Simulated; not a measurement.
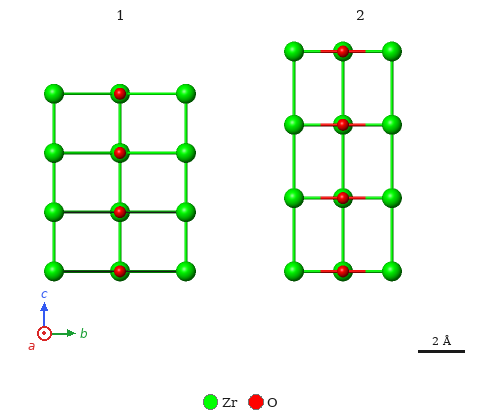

Two geometries of a crystal of ZrO (a generated structure, set up in Cmmm), drawn at one scale. One is the start of a relaxation, the other its converged end. A ball-and-stick model of the conventional cell (2 times the calculation's cell), repeated 1 × 1 × 3 with one cell outlined, seen along the a axis. Lengths and directions refer to the drawn axes.

Computed with an electronic-structure code, Kohn-Sham DFT of a periodic cell, HSE03, built-in PAW. (plane-wave cutoff 420 eV; k-point mesh 5 × 5 × 5; occupations fermi-dirac; smearing width 0.05 eV; no spin polarisation; cell and atoms relaxed; force threshold 0.01 eV/Å; at most 40 steps)

**Which one is relaxed?**

Structure 2 is the relaxed one. The run lets cell and atoms move. After 15 accepted moves (18 points after the start) the energy has fallen by 1648 meV per atom. All forces vanish by symmetry, so only the cell relaxes. Pressure: 59.79 GPa at the start and 0.01 GPa at the end. At 3 points the geometry stayed and the basis and grid were re-selected for the new cell (energy shift of 72.8 meV per atom at most each time). No atom moves by more than 0.005 Å relative to the cell. The drawn cell changes as follows: a 3.653 → 4.332 Å (+18.6 %), b 5.838 → 4.332 Å (−25.8 %), c 2.620 → 3.243 Å (+23.8 %); the volume changes by +9.0 %. Some distances before and after: O–Zr 2.919 → 2.166 Å, Zr–Zr 2.620 → 3.243 Å, Zr–Zr 3.443 → 3.063 Å, O–Zr 1.827 → 2.166 Å. New near contacts form, among them: O–Zr (2.92 → 2.17 Å). The space group (tolerance 0.01 Å) goes from Cmmm (No. 65) to P4/mmm (No. 123). The run took 5 min on 1 × NVIDIA H100 80GB HBM3 with 2 threads of AMD EPYC 7R13 Processor (Zen 3), on a shared host, peak memory 2 GiB.

Limits of the set-up: the k-point mesh may be coarse for a cell with partly filled bands; without a dispersion correction the spacing of layers or molecules that only dispersion holds together is unreliable.
